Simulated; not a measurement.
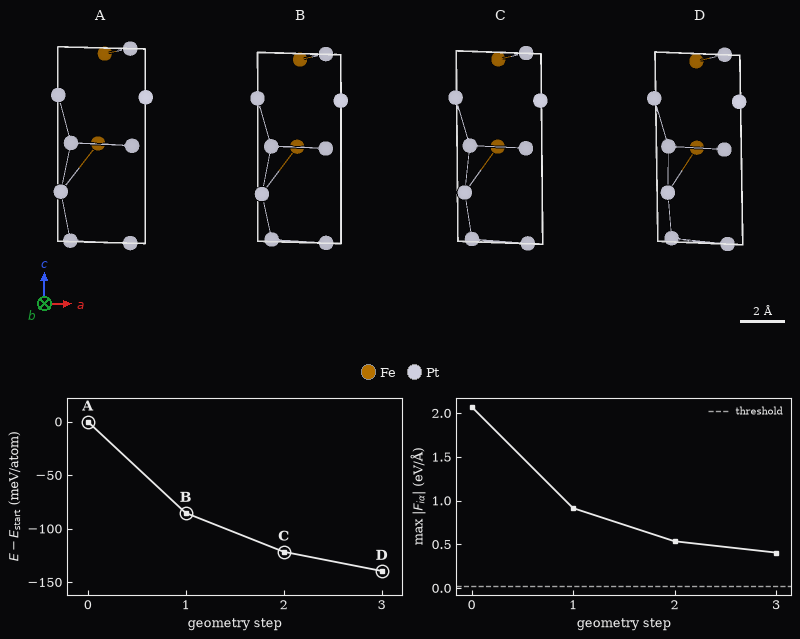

Frames of a relaxation of a crystal of FePt$_{3}$ (a generated structure, set up in P1) (coarse preliminary run), marked on the history of the run. Style: ball-and-stick. Shown: the cell of the calculation, reduced to other axes, along the b axis. Lengths and directions refer to the drawn axes.

Method: DFT PBE, scalar-relativistic, plane waves, PAW.

Input
```yaml
crystal:
  lattice:
    - [-4.5870743257, 0.027072539, -0.0429286571]
    - [2.3182136126, -4.1259028657, 0.0600089559]
    - [0.0848330533, -0.0835656811, 8.9501637918]
  atoms:
    - { symbol: Fe, position: [0.4440663796, 0.9795762247, 0.0289106306], spin: 3.49 }
    - { symbol: Fe, position: [0.5144814971, 0.9744293756, 0.491764897], spin: 3.49 }
    - { symbol: Pt, position: [0.1839587479, 0.3329594711, 0.4926553443], spin: 0.12 }
    - { symbol: Pt, position: [0.2121776352, 0.3540676731, -0.0049482254], spin: 0.12 }
    - { symbol: Pt, position: [0.833387635, 0.6605701886, -0.0003193011], spin: 0.12 }
    - { symbol: Pt, position: [0.8295935167, 0.6785162292, 0.4993818452], spin: 0.12 }
    - { symbol: Pt, position: [1.019482641, 1.0238007268, 0.248118705], spin: 0.25 }
    - { symbol: Pt, position: [0.9628519474, 0.9960801108, 0.7444361045], spin: 0.25 }
basis:
  ecutwfc: 420
kpoints:
  mp_grid: { grid: [6, 6, 4] }
hamiltonian:
  xc: pbe
scf:
  occupations: { method: gaussian, width: 0.2 }
  lower_state_search: "off"
output:
  forces: true
  stress: true
  eigenvalues: true
  populations: true
magnetization:
  spin_polarized: true
relax:
  adjacent_minimum: "off"
  f_tol: 0.025
  max_steps: 60
  cell: { stress_tol: 0.25 }
```

Run as
```bash
dft run input.yaml --threads 4 --pin off --max-ram 8192MiB --backend cpu --events-out ev --progress --plain --runs-dir out
```

**Describe the path.**

The run was cut off at its time limit before it had confirmed the relaxation, so the last structure need not be the relaxed one. After 3 geometry steps the energy has fallen by 140 meV per atom. Largest force component: 2.1 eV/Å at the start, 0.41 eV/Å at the end. Pressure: −5.20 GPa at the start and −0.80 GPa at the end. The largest move relative to the cell is that of Pt8, 0.43 Å along +a. By element the largest moves are Pt 0.43 Å, Fe 0.29 Å. The volume changes by −7.6 %, with a 4.587 → 4.465 Å (−2.7 %), b 4.685 → 4.590 Å (−2.0 %), c 8.951 → 8.713 Å (−2.7 %), β 91.1° → 92.6°, γ 118.6° → 118.9°. Some distances before and after: Fe2–Pt8 2.997 → 2.565 Å, Fe1–Pt4 3.079 → 2.652 Å, Fe1–Pt7 3.184 → 2.829 Å, Fe2–Pt6 2.905 → 2.655 Å. Among the angles between lasting bonds that change: Pt3–Pt8–Pt5 170.9° → 150.5°, Pt4–Pt8–Pt6 170.3° → 150.7°, Fe2–Pt8–Pt5 131.7° → 144.5°. The space group stays P1 (No. 1). From step 0 to 1: Pt4 moves most (0.15 Å), volume −9.3 %, energy −85.3 meV per atom. From step 1 to 2: Pt8 moves most (0.19 Å), volume +2.9 %, energy −36.3 meV per atom. From step 2 to 3: Pt8 moves most (0.19 Å), volume −1.0 %, energy −17.9 meV per atom.

Run time: the PBE cell relaxation behind this (8 atoms in its input) was stopped at its time limit after 9.2 min of wall time on 4 threads of Intel Xeon at 2.7 GHz, with a peak memory of 1.7 GiB. The host was shared, and the program was a development build.
